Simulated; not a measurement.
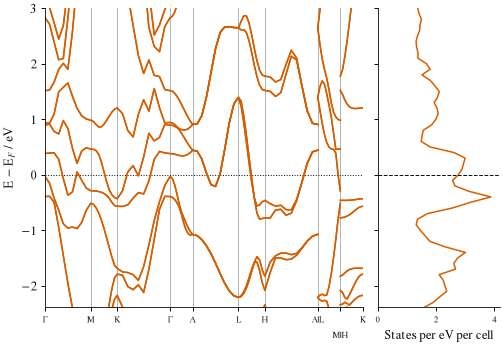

Band structure and density of states. Energies are counted from the Fermi level.

Which system does the plot belong to?
A. Ir, space group Im-3m (No. 229), 1 atom in the cell, bcc type; PBE+SOC
B. Ta, space group P6_3/mmc, 2 atoms in the cell, hcp type; PBE+SOC
C. Pb, space group Im-3m, 1 atom in the cell, bcc type; r2SCAN

B. A metal: 4 spinor bands cross the Fermi level along this path (the two partners of a degenerate pair count as two). At A the nearest levels lie 1.07 eV below and 0.44 eV above the Fermi level. A hexagonal (primitive) lattice: the path Γ–M–K–Γ–A–L–H–A|L–M|H–K runs through the special points of its Brillouin zone.

Level of theory: DFT PBE, spin-orbit coupling, plane waves, PAW, 16×16×8 k mesh, 420 eV cutoff.

Run times: 3 timed runs behind this took 20 to 60 s of wall time each, on 2 to 4 threads (processor not recorded). The program was a development build.
